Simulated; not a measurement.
Al$_{8}$N$_{5}$

The calculation's input:

```
crystal:
  lattice:
    - [3.041766, -0.007077, -5.299254]
    - [3.040318, 0.006609, 5.29835]
    - [-3.040637, -5.198276, -0.006941]
  atoms:
    - { symbol: Al, position: [0.3197369057, 0.3485471645, 0.1704847411] }
    - { symbol: Al, position: [0.8199545834, 0.848721059, 0.1705227047] }
    - { symbol: Al, position: [0.3278611197, 0.3409569727, 0.670676619] }
    - { symbol: Al, position: [0.860472244, 0.7667363871, 0.628979742] }
    - { symbol: Al, position: [0.958966144, 0.4248771833, 0.3858488199] }
    - { symbol: Al, position: [0.4139190247, 0.9258216314, 0.3416639026] }
    - { symbol: Al, position: [0.8873321491, 0.4028211932, 0.8145660339] }
    - { symbol: Al, position: [0.4098252506, 0.9252803471, 0.8146011215] }
    - { symbol: "N", position: [0.6380236554, 0.025677081, 0.1569726965] }
    - { symbol: "N", position: [0.1292587144, 0.5169571119, 0.1569446121] }
    - { symbol: "N", position: [0.223725575, 0.1050229533, 0.330872648] }
    - { symbol: "N", position: [0.7265979313, 0.6068917947, 0.8449799432] }
    - { symbol: "N", position: [0.2363445788, 0.1165292939, 0.8450816356] }
basis:
  ecutwfc: 420
kpoints:
  mp_grid: { grid: [7, 7, 6] }
hamiltonian:
  xc: pbe
scf:
  occupations: { method: gaussian, width: 0.1 }
  n_extra_bands: 8
output:
  forces: true
  stress: true
  eigenvalues: true
  populations: true
  dos:
    method: { smearing: { sigma: 0.1, scheme: gaussian } }
    projected: true
    de: 0.02
  write_density: true
  write_potential: true
  elf: true
  volumetric_format: npy
```

Run with:

```sh
dft run input.yaml --threads 4 --pin off --max-ram 9216MiB --backend cpu --events-out ev --progress --plain --runs-dir out
```

Below, planes, directions and counts refer to the conventional cell (a = 10.40 Å, b = 6.08 Å, c = 7.41 Å, α = 89.99°, β = 134.37°, γ = 89.99°).

Space group Cm (the run itself found P1); a generated structure, not necessarily the stable one; computed without spin polarisation.

Level of theory: DFT PBE, scalar-relativistic, plane waves, PAW.

> What will maps of the valence pseudo-density and electron localisation function show?

Al–N (1.86 Å): ρ at the midpoint is about 0.71 e/Å³; the ELF peaks at about 0.90 between the atoms.
Al–N (1.90 Å): ρ is about 0.67 e/Å³ halfway; the ELF peaks at about 0.90 in the valence shell of N, 0.7 Å from its nucleus, and is about 0.85 at the midpoint.
Al–N (1.94 Å): ρ is about 0.62 e/Å³ halfway; the ELF peaks at about 0.85 in the valence shell of N, 0.7 Å from its nucleus, and is about 0.85 at the midpoint.

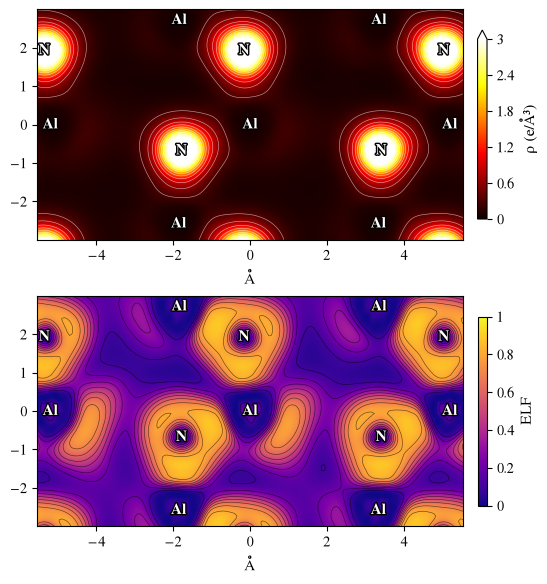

Computed valence pseudo-density and electron localisation function on the (010) plane of the conventional cell, in this order. 

In a PAW calculation such maps are meaningful between the atoms, not at the nuclei.

The PBE single point behind this (13 atoms in its input) took 55 s of wall time on 4 threads of Intel Xeon at 2.5 GHz (Skylake/Cascade Lake), with a peak memory of 0.92 GiB. The host was shared with other jobs. The program was a development build.
